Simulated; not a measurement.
**Geometry relaxation of Sn₂S₃ (part 1 of 2)**

Sn₂S₃ (Pnma, 20 atoms in the cell), computed with DFT, PBE, plane-wave PAW, default files, scalar-relativistic, frozen cores, no spin polarisation.

Its volume is 0.98 times that of the source entry. It belongs to a series of runs on one base structure; here: volume scaled by 0.98, ions relaxed.

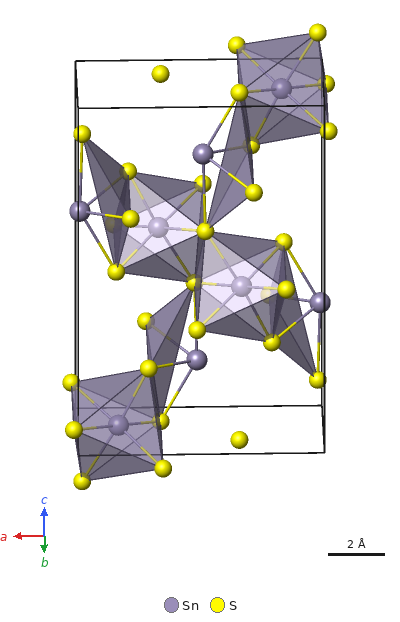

Figure 1. The input geometry (polyhedral view of the cell of the calculation, seen at an oblique angle; polyhedra are completed across the faces of the cell).

Results in brief:

- outcome: converged
- space group (tolerance 0.01 Å): Pnma (62)
- electrons treated: 184
- free energy: −59026.1950 eV
- Fermi energy: 8.313 eV
- pressure: 3.05 GPa
- final volume: 456.34 Å³
- field gradient V_zz (10²¹ V/m²): Sn −2.25, Sn −2.25, Sn −2.25, Sn −2.25, Sn −11.15, Sn −11.15, Sn −11.15, Sn −11.15 (the first 8 of 20 sites)
- largest force (length of the vector) at the end, held atoms and coordinates included: 0.027 eV/Å
- final cell: a = 8.805 Å, b = 3.722 Å, c = 13.926 Å, α = 90.00°, β = 90.00°, γ = 90.00°
- hardware: 4 threads of Intel Xeon (Sapphire Rapids), 64 GiB of memory available, shared host
- wall time: 57 s (CPU time 3.7 min)
- peak memory: 2.2 GiB

Remarks:

The program warns: the field gradients leave out spin–orbit coupling; the SCF threshold is looser than advised for the printed stress.

Input:
```yaml
crystal:
  lattice:
    - [8.8045082746, 0.0, 0.0]
    - [0.0, 3.7218515913, 0.0]
    - [0.0, 0.0, 13.9259032051]
  atoms:
    - { symbol: Sn, position: [0.1662908221, 0.25, 0.9477621338] }
    - { symbol: Sn, position: [0.8337091779, 0.75, 0.0522378662] }
    - { symbol: Sn, position: [0.6662908221, 0.25, 0.5522378662] }
    - { symbol: Sn, position: [0.3337091779, 0.75, 0.4477621338] }
    - { symbol: Sn, position: [0.4901686044, 0.75, 0.830349763] }
    - { symbol: Sn, position: [0.5098313956, 0.25, 0.169650237] }
    - { symbol: Sn, position: [0.9901686044, 0.75, 0.669650237] }
    - { symbol: Sn, position: [0.0098313956, 0.25, 0.330349763] }
    - { symbol: S, position: [0.2891290599, 0.25, 0.7856674068] }
    - { symbol: S, position: [0.7108709401, 0.75, 0.2143325932] }
    - { symbol: S, position: [0.7891290599, 0.25, 0.7143325932] }
    - { symbol: S, position: [0.2108709401, 0.75, 0.2856674068] }
    - { symbol: S, position: [0.9806048534, 0.75, 0.8918605533] }
    - { symbol: S, position: [0.0193951466, 0.25, 0.1081394467] }
    - { symbol: S, position: [0.4806048534, 0.75, 0.6081394467] }
    - { symbol: S, position: [0.5193951466, 0.25, 0.3918605533] }
    - { symbol: S, position: [0.34263705, 0.75, 0.0058856523] }
    - { symbol: S, position: [0.65736295, 0.25, 0.9941143477] }
    - { symbol: S, position: [0.84263705, 0.75, 0.4941143477] }
    - { symbol: S, position: [0.15736295, 0.25, 0.5058856523] }
kpoints:
  mp_grid: { grid: [4, 9, 3] }
scf:
  occupations: { method: fermi_dirac, width: 0.02 }
hamiltonian:
  xc: pbe
  pseudopotentials: { kind: paw, frozen_core: stored }
output:
  forces: true
  stress: true
  populations: true
  efg: { quadrupole_moments_barn: { Sn: -0.132, S: -0.0694 } }
relax:
  f_tol: 0.02
  max_steps: 60
```

Command:
```bash
dft run input.yaml --threads 4 --pin off --max-ram 8192MiB --backend cpu --events-out ev --progress --plain --runs-dir out
```

The program's output:
```
Warning: output.stress: scf.convergence.dr2_threshold = 1e-7 eV (the SCF's general default) is looser than the 2e-9 eV advised for a printed stress (1e-10 eV for each atom of the cell: 20). What an SCF threshold leaves in a stress goes as its square root, and in the free energy as the threshold itself, and one threshold admits the most on a small cell: of the crystals measured, under no hybrid functional and no lock of the moments, on runs that ended without the residual-converged pass, on stresses that held no estimate of that error, the worst erred by over 100 MPa in a component at 1e-7 eV an atom and by under 5 at 1e-10. Every solve of this run answers to scf.convergence.dr2_threshold, and the tensor of one is reported: a single SCF on the reported geometry and on this run's grids (its basis.xc_grid and basis.ecutrho_ratio typed), with scf.convergence.dr2_threshold at 2e-9 eV or tighter, prints it and tightens no other solve. Else set scf.convergence.dr2_threshold to 2e-9 eV or tighter. The threshold is an SCF's pass mark: one that does not reach it within its budget of iterations ends unconverged, or closes short of it on a stop that the run arms, and scf.convergence.dr2_threshold's page says what that costs each kind of run
Sn: output.efg is read without spin–orbit coupling, which moves field gradients at and beside such atoms by some per cent and up to a factor of two; PAW files take it under magnetization.noncollinear and magnetization.spin_orbit
Engine: dft, x86_64-unknown-linux-gnu
Pseudopotentials: kind: paw
Pseudopotential: Sn, paw, valence charge 14, recommended cutoff 420 eV (normal), Sn.paw
Pseudopotential: S, paw, valence charge 6, recommended cutoff 420 eV (normal), S.paw
Functional definition: PBE
  parameter kappa = 0.804
  parameter beta = 0.06672455060314922
  exchange = pbe_x(kappa = kappa, mu = beta*pi^2/3)
  correlation = pbe_c(beta = beta)
Crystal: 20 atoms, lattice volume = 456.339 Å³
Basis set: ecut = 420 eV, 8903 PW (Γ), exchange–correlation on 120×50×192 points (8 copies of the dense FFT grid, shifted against one another)
Bands: 112, of which v1, the nominal top of the filled ones, is band 92 counted from 1 (91 counted from 0)
Symmetry: 8 space group operations
Space group: Pnma (ITA 62), of the structure as read, at distance tolerance 7.7e-5 Å
k-points: 30 of 108
Non-local potential: Sn, projectors of the file, l = 0: 2, l = 1: 2, l = 2: 2, l = 3: 2
Non-local potential: S, projectors of the file, l = 0: 2, l = 1: 2, l = 2: 2
PAW form: soft (Blöchl's): semilocal exchange-correlation on the pseudo side does not see the compensation charge
PAW one-centre angular grid: Sn, 590 points (default); XC on 64 Gauss nodes
PAW one-centre angular grid: S, 110 points (default); XC on 64 Gauss nodes
Initial density: superposition of atomic densities (neutral atoms: chi_scale 0, normalization atom), corrected by the library's trained network
Initial wavefunctions: pseudopotential atomic-orbital guess
Functional: x = pbe(κ = 0.804, μ = 0.2195149727645171), c = pbe(β = 0.06672455060314922)
SCF iter   1: F=—  HF=-59026.196425 eV  |F-HF|=—  |Δ(HF+E_count)|=         —  Δρ=2.28e-3  dr2=6.42e-2  ethr=1.77e-3  ⟨swp⟩=6.8  Hψ=13959  notcnv=0  defer=131
preconditioner: auto → Resta (q_TF=auto, 2.345 Å⁻¹)  ε∞=3.2  [insulator: Δε(μ)=0.651 eV  Ē_g=15.791 eV  σ=0.020 eV  W_gap=1.00  n_scr=110 (ndim 8)  ℏωp=23.6 eV  f_vac=0.002  D(μ)=0.00/eV (n_scr^D=0)  ε∞_Penn≈3.2]
SCF iter   2: F=—  HF=-59026.176612 eV  |F-HF|=—  |Δ(HF+E_count)|=   1.98e-2  Δρ=1.27e-3  dr2=1.59e-2  ethr=3.49e-5  ⟨swp⟩=3.0  Hψ=5637  notcnv=0  defer=452
SCF iter   3: F=—  HF=-59026.173498 eV  |F-HF|=—  |Δ(HF+E_count)|=   3.11e-3  Δρ=3.60e-4  dr2=8.71e-4  ethr=8.61e-6  ⟨swp⟩=2.0  Hψ=4215  notcnv=0  defer=452
SCF iter   4: F=—  HF=-59026.172595 eV  |F-HF|=—  |Δ(HF+E_count)|=   9.03e-4  Δρ=1.18e-4  dr2=7.87e-5  ethr=4.74e-7  ⟨swp⟩=2.2  Hψ=5668  notcnv=0  defer=452
iter 5 did not close the SCF: its close was put off for the readings that it lacked (scf_convergence_deferred on its scf_iter line)
SCF iter   5: F=-59026.172598 eV  HF=-59026.172598 eV  |F-HF|=1.75e-7  |Δ(HF+E_count)|=   2.37e-6  Δρ=2.18e-5  dr2=4.13e-6  ethr=4.28e-8  ⟨swp⟩=2.3  Hψ=5174  notcnv=0  defer=452
SCF iter   6: F=-59026.172599 eV  HF=-59026.172599 eV  |F-HF|=1.61e-7  |Δ(HF+E_count)|=   1.39e-6  Δρ=8.62e-6  dr2=4.21e-7  ethr=2.25e-9  ⟨swp⟩=2.4  Hψ=10017  notcnv=0
SCF 1 converged in 6 iterations: F = -59026.172599 eV  dr2 = 4.21e-7
  greatest PAW one-centre occupation: 0.993 electrons in one spin orbital (limit 2), on the Sn atom at site 3 (counted from 0), in its partial waves of l = 2
relax step   1: F+E_penalty+E_count = -59026.17259906 eV  Δ(F+E_penalty+E_count) = +0.000e0 eV  max|allowed force component| = 1.639e-1 eV/Å  Δτ_max = 0.0000 Å  (6 SCF iters, dr2 threshold 1.00e-5 eV, accepted)
Initial density: handed on by an earlier stage of this run
Initial wavefunctions: those handed on with the density
iter 1 solved again at ethr=9.66e-6 eV; its pass at ethr=3.10e-3 eV (dr2=1.78e-2 eV) is discarded
SCF iter   1: F=—  HF=-59026.184878 eV  |F-HF|=—  |Δ(HF+E_count)|=         —  Δρ=2.15e-3  dr2=1.82e-2  ethr=9.66e-6  ⟨swp⟩=2.1  Hψ=11284  notcnv=0  defer=447
preconditioner: auto → Resta (q_TF=auto, 2.345 Å⁻¹)  ε∞=3.2  [insulator: Δε(μ)=0.407 eV  Ē_g=15.722 eV  σ=0.020 eV  W_gap=1.00  n_scr=110 (ndim 8)  ℏωp=23.6 eV  f_vac=0.000  D(μ)=0.00/eV (n_scr^D=0)  ε∞_Penn≈3.2]
SCF iter   2: F=—  HF=-59026.181484 eV  |F-HF|=—  |Δ(HF+E_count)|=   3.39e-3  Δρ=1.13e-3  dr2=4.41e-3  ethr=9.66e-6  ⟨swp⟩=2.4  Hψ=4571  notcnv=0  defer=447
SCF iter   3: F=—  HF=-59026.180882 eV  |F-HF|=—  |Δ(HF+E_count)|=   6.02e-4  Δρ=1.80e-4  dr2=1.38e-4  ethr=2.40e-6  ⟨swp⟩=2.1  Hψ=4207  notcnv=0  defer=447
SCF iter   4: F=—  HF=-59026.180422 eV  |F-HF|=—  |Δ(HF+E_count)|=   4.60e-4  Δρ=4.01e-5  dr2=8.18e-6  ethr=7.51e-8  ⟨swp⟩=2.1  Hψ=5039  notcnv=0  defer=447
iter 5 did not close the SCF: its close was put off for the readings that it lacked (scf_convergence_deferred on its scf_iter line)
SCF iter   5: F=-59026.180426 eV  HF=-59026.180426 eV  |F-HF|=2.82e-8  |Δ(HF+E_count)|=   3.66e-6  Δρ=1.06e-5  dr2=6.59e-7  ethr=4.45e-9  ⟨swp⟩=2.0  Hψ=5073  notcnv=0  defer=447
SCF iter   6: F=-59026.180426 eV  HF=-59026.180426 eV  |F-HF|=2.02e-8  |Δ(HF+E_count)|=   2.37e-7  Δρ=3.06e-6  dr2=5.07e-8  ethr=3.58e-10  ⟨swp⟩=2.0  Hψ=11310  notcnv=0
SCF 2 converged in 6 iterations: F = -59026.180426 eV  dr2 = 5.07e-8
  greatest PAW one-centre occupation: 0.993 electrons in one spin orbital (limit 2), on the Sn atom at site 1 (counted from 0), in its partial waves of l = 2
relax step   2: F+E_penalty+E_count = -59026.18042617 eV  Δ(F+E_penalty+E_count) = -7.827e-3 eV  max|allowed force component| = 1.389e-1 eV/Å  Δτ_max = 0.0525 Å  (6 SCF iters, dr2 threshold 1.68e-6 eV, accepted)
SCF iter   1: F=—  HF=-59026.196267 eV  |F-HF|=—  |Δ(HF+E_count)|=         —  Δρ=9.09e-4  dr2=2.96e-3  ethr=1.86e-5  ⟨swp⟩=6.2  Hψ=9025  notcnv=0  defer=447
preconditioner: auto → Resta (q_TF=auto, 2.345 Å⁻¹)  ε∞=3.2  [insulator: Δε(μ)=0.503 eV  Ē_g=15.759 eV  σ=0.020 eV  W_gap=1.00  n_scr=110 (ndim 8)  ℏωp=23.6 eV  f_vac=0.000  D(μ)=0.00/eV (n_scr^D=0)  ε∞_Penn≈3.2]
SCF iter   2: F=—  HF=-59026.195729 eV  |F-HF|=—  |Δ(HF+E_count)|=   5.37e-4  Δρ=4.81e-4  dr2=7.78e-4  ethr=1.61e-6  ⟨swp⟩=1.0  Hψ=3870  notcnv=0  defer=447
SCF iter   3: F=—  HF=-59026.195042 eV  |F-HF|=—  |Δ(HF+E_count)|=   6.88e-4  Δρ=6.79e-5  dr2=1.94e-5  ethr=4.23e-7  ⟨swp⟩=2.3  Hψ=4307  notcnv=0  defer=447
SCF iter   4: F=—  HF=-59026.195046 eV  |F-HF|=—  |Δ(HF+E_count)|=   3.90e-6  Δρ=1.75e-5  dr2=1.53e-6  ethr=1.05e-8  ⟨swp⟩=2.0  Hψ=5071  notcnv=0  defer=447
iter 5 did not close the SCF: its close was put off for the readings that it lacked (scf_convergence_deferred on its scf_iter line)
SCF iter   5: F=-59026.195046 eV  HF=-59026.195046 eV  |F-HF|=2.83e-8  |Δ(HF+E_count)|=   6.25e-7  Δρ=4.42e-6  dr2=1.14e-7  ethr=8.32e-10  ⟨swp⟩=2.0  Hψ=5071  notcnv=0  defer=447
SCF iter   6: F=-59026.195046 eV  HF=-59026.195046 eV  |F-HF|=3.66e-9  |Δ(HF+E_count)|=   6.54e-8  Δρ=1.15e-6  dr2=8.01e-9  ethr=6.20e-11  ⟨swp⟩=2.0  Hψ=10325  notcnv=0
SCF 3 converged in 6 iterations: F = -59026.195046 eV  dr2 = 8.01e-9
relax step   3: F+E_penalty+E_count = -59026.19504631 eV  Δ(F+E_penalty+E_count) = -1.462e-2 eV  max|allowed force component| = 1.918e-2 eV/Å  Δτ_max = 0.0184 Å  (6 SCF iters, dr2 threshold 1.21e-6 eV, accepted)
iter 1 solved again at ethr=6.15e-12 eV; its pass at ethr=3.10e-3 eV (dr2=1.13e-8 eV) is discarded
SCF iter   1: F=—  HF=-59026.195507 eV  |F-HF|=—  |Δ(HF+E_count)|=         —  Δρ=1.59e-6  dr2=1.12e-8  ethr=6.15e-12  ⟨swp⟩=1.1  Hψ=8172  notcnv=0  defer=447
preconditioner: auto → Resta (q_TF=auto, 2.345 Å⁻¹)  ε∞=3.2  [insulator: Δε(μ)=0.494 eV  Ē_g=15.757 eV  σ=0.020 eV  W_gap=1.00  n_scr=110 (ndim 8)  ℏωp=23.6 eV  f_vac=0.000  D(μ)=0.00/eV (n_scr^D=0)  ε∞_Penn≈3.2]
SCF iter   2: F=—  HF=-59026.195046 eV  |F-HF|=—  |Δ(HF+E_count)|=   4.60e-4  Δρ=8.73e-7  dr2=3.75e-9  ethr=6.10e-12  ⟨swp⟩=2.0  Hψ=10687  notcnv=0
iter 3 did not close the SCF: its close was put off for the readings that it lacked (scf_convergence_deferred on its scf_iter line)
SCF iter   3: F=-59026.195046 eV  HF=-59026.195046 eV  |F-HF|=1.27e-9  |Δ(HF+E_count)|=   1.64e-9  Δρ=4.84e-7  dr2=1.22e-9  ethr=2.04e-12  ⟨swp⟩=2.1  Hψ=3700  notcnv=0  defer=447
iter 4 did not close the SCF: its close was put off for the readings that it lacked (scf_convergence_deferred on its scf_iter line)
SCF iter   4: F=-59026.195046 eV  HF=-59026.195046 eV  |F-HF|=1.46e-11  |Δ(HF+E_count)|=   1.53e-9  Δρ=1.25e-7  dr2=7.68e-11  ethr=1.00e-12  ⟨swp⟩=2.0  Hψ=4471  notcnv=0  defer=447
iter 5 did not close the SCF: its close was put off for the readings that it lacked (scf_convergence_deferred on its scf_iter line)
SCF iter   5: F=-59026.195046 eV  HF=-59026.195046 eV  |F-HF|=2.91e-11  |Δ(HF+E_count)|=  2.91e-11  Δρ=8.13e-8  dr2=2.12e-11  ethr=1.00e-12  ⟨swp⟩=1.0  Hψ=2911  notcnv=0  defer=447
iter 6 did not close the SCF: its close was put off for the readings that it lacked (scf_convergence_deferred on its scf_iter line)
SCF iter   6: F=-59026.195046 eV  HF=-59026.195046 eV  |F-HF|=7.28e-12  |Δ(HF+E_count)|=  2.91e-11  Δρ=2.97e-8  dr2=2.54e-12  ethr=1.00e-12  ⟨swp⟩=1.0  Hψ=2911  notcnv=0  defer=447
SCF iter   7: F=-59026.195046 eV  HF=-59026.195046 eV  |F-HF|=1.46e-11  |Δ(HF+E_count)|=    0.00e0  Δρ=4.94e-9  dr2=7.11e-14  ethr=1.00e-12  ⟨swp⟩=1.0  Hψ=6391  notcnv=0
SCF 4 converged in 7 iterations: F = -59026.195046 eV  dr2 = 7.11e-14
relax step   4: F+E_penalty+E_count = -59026.19504631 eV  Δ(F+E_penalty+E_count) = -2.961e-9 eV  max|allowed force component| = 1.920e-2 eV/Å  Δτ_max = 0.0000 Å  (7 SCF iters, accepted)
```

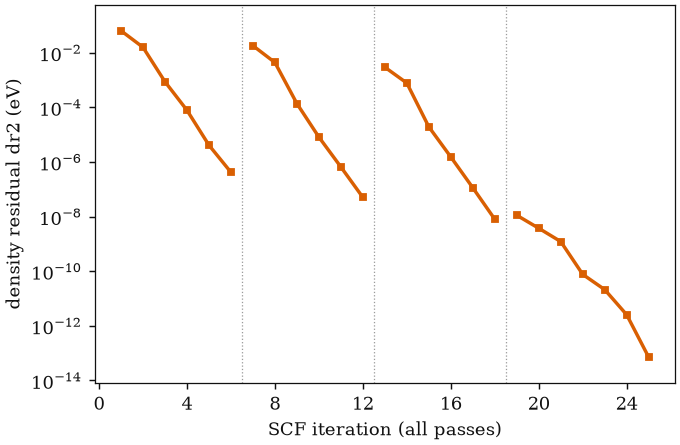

Figure 2. Convergence of the self-consistent field: density residual dr2 against the SCF iteration. The dotted lines part the SCF passes of the relaxation: geometry steps, rejected trials and re-solves on a re-selected basis. The passes take 6, 6, 6 and 7 iterations.

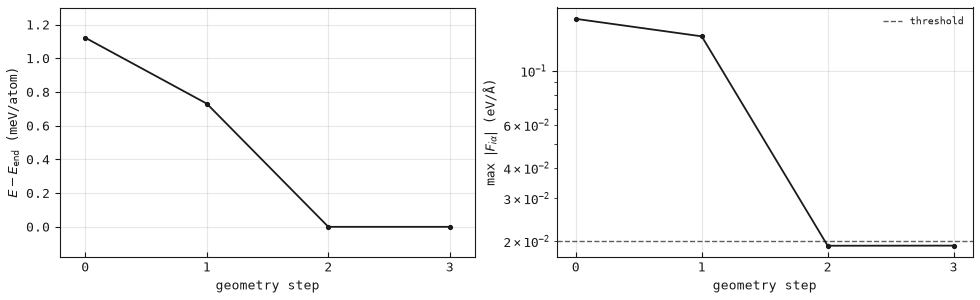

Figure 3. Progress of the relaxation, step by step (the first geometry is step 0 here and step 1 in the log).

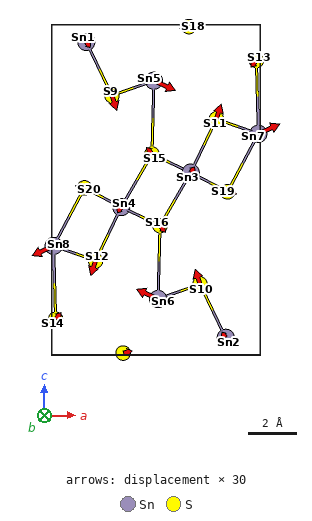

Figure 4. The starting structure with the displacements as red arrows, magnified 30 times (ball-and-stick view of the cell of the calculation, along the b axis). The largest moves, 0.034 Å, are those of Sn5, Sn6, Sn7 and Sn8. Largest moves by element: Sn 0.034 Å, S 0.023 Å. The lattice vectors keep their values. Among the contacts that change: Sn5–S17 2.768 → 2.792 Å, Sn5–S15 3.096 → 3.073 Å, Sn5–S9 2.643 → 2.661 Å, Sn1–S14 2.581 → 2.596 Å. The space group stays Pnma (No. 62). After 3 geometry steps the energy has fallen by 1.1 meV per atom. Largest force component: 0.16 eV/Å at the start, 0.019 eV/Å at the end. (Atoms are counted from 1 in the order of the input.)

```
NSCF: frozen V_eff on 30 k-points
the band table was solved once a step of the walk had ended and its energy, with any forces and stress, was formed, with the checks that follow a solve (16570 applications of the Hamiltonian). They found nothing against the state; the energy, forces and stress were not computed again (output.eigenvalues in the input reference)
SCF converged after 7 iterations
Free energy (F): -59026.195046 eV
Harris-Foulkes:  -59026.195046 eV  (|F-HF|=1.46e-11)
Internal energy: -59026.195046 eV  (E = F + TS)
E sigma→0 (E₀):  -59026.195046 eV
Entropy (-TS):   -0.000000 eV (-0.000 meV/atom)
Fermi energy:    8.313421 eV
--- Per-component energies (eV) ---
  E_band       = -828.397984
  E_kinetic    = 2774.025622
  E_local      = -10030.226271  (includes V_loc(G=0)·N_el)
  E_nonlocal   = 90.856613
  E_hartree    = 5534.385528
  E_xc         = -4223.115659
  E_vxc        = -1814.596376  (∫ρ·V_xc dr)
  E_paw        = -40305.189618  (= ΣΔE_a)
  E_vpaw       = -2917.228642  (= ΣTr[D̂ρ^β])
  E_aug_tail   = 0.000016  (compensation charges beyond the density's cutoff)
  E_ewald      = -12866.931278
  E_smearing   = -0.000000  (= −TS)
  E_closure    = 0.000000  (closes the sum)
  Σ components = -59026.195046   (vs F -59026.195046, Δ=0.00e0)
--- Forces (eV/Å), atoms counted from 1 ---
  atom   1  Sn     0.01841620    -0.00000000    -0.01920154
  atom   2  Sn    -0.01841620     0.00000000     0.01920154
  atom   3  Sn     0.01841620    -0.00000000     0.01920154
  atom   4  Sn    -0.01841620     0.00000000    -0.01920154
  atom   5  Sn    -0.00113004     0.00000000    -0.00289428
  atom   6  Sn     0.00113004     0.00000000     0.00289428
  atom   7  Sn    -0.00113004     0.00000000     0.00289428
  atom   8  Sn     0.00113004     0.00000000    -0.00289428
  atom   9  S      0.00147862     0.00000000    -0.00038250
  atom  10  S     -0.00147862     0.00000000     0.00038250
  atom  11  S      0.00147862     0.00000000     0.00038250
  atom  12  S     -0.00147862     0.00000000    -0.00038250
  atom  13  S      0.01270506     0.00000000    -0.00225199
  atom  14  S     -0.01270506    -0.00000000     0.00225199
  atom  15  S      0.01270506     0.00000000     0.00225199
  atom  16  S     -0.01270506     0.00000000    -0.00225199
  atom  17  S     -0.00806423    -0.00000000     0.00721716
  atom  18  S      0.00806423     0.00000000    -0.00721716
  atom  19  S     -0.00806423     0.00000000    -0.00721716
  atom  20  S      0.00806423    -0.00000000     0.00721716
  max |Σ_I F_I| component: 1.04e-17 eV/Å
--- Stress (GPa, compression-positive) ---
        2.726188      -0.000000      -0.000000
       -0.000000       3.901065      -0.000000
       -0.000000      -0.000000       2.534129
  P = ⅓ Tr σ = 3.0538 GPa (30.538 kbar)
```
